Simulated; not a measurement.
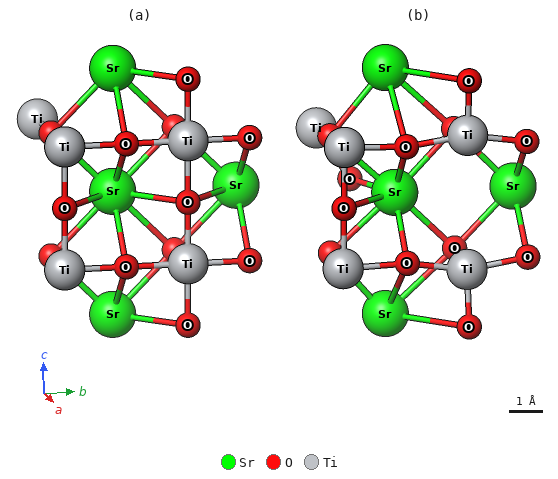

Left: perfect SrTiO3. Right: the same region with a pair of point defects, after relaxing the atoms in a supercell of 40 sites. The picture is a ball-and-stick view of the atoms within 4.6 Å of one point, in a slice 4.2 Å thick across the line of sight, seen slightly off an axis.

These are results of an electronic-structure code, DFT, PBEsol, PAW, plane waves, not measurements. (plane-wave cutoff 420 eV; k-point mesh 1 × 1 × 1; mesh shifted by (0.25, 0.25, 0.25); no spin polarisation) Fermi-Dirac smearing of 0.01 eV. The axes drawn are those of the host's conventional cell.

**Which defect is it?**

An oxygen atom is replaced by strontium and a strontium atom is replaced by oxygen, the two sites 2.8 Å apart.

The charge state of the cell is 0.

**How does the lattice respond?**

In the host the O atom has 2 Ti at 1.95 Å; the Sr atom ends with 5 O at 2.23 to 2.67 Å. In the host the Sr atom has 12 O at 2.75 Å; the O atom ends with 2 Ti at 1.97 Å, 3 O at 2.11 to 2.35 Å, 2 Sr at 2.23 to 2.24 Å. Of the host's atoms, an oxygen atom moves furthest from its site, by 1.05 Å. The Sr atom itself moves about 2.65 Å from where it was put, the exact value depending on how a shift of the host is counted. The O atom itself moves about 2.13 Å from where it was put, the exact value depending on how a shift of the host is counted.

Limits of the set-up: the periodic images lie only 7.8 Å apart, so the values are limited by the cell's size.

The PBEsol relaxation behind this (40 atoms in its input) took 18 s on one NVIDIA GB300 GPU, with 8 threads of Arm Neoverse V2. Command: `dft run in.yaml --threads 8 --pin off --max-ram 118750MiB --runs-dir r --events-out ev --progress --plain --backend cuda --devices 0,`. The machine was shared, and the program was a development build.
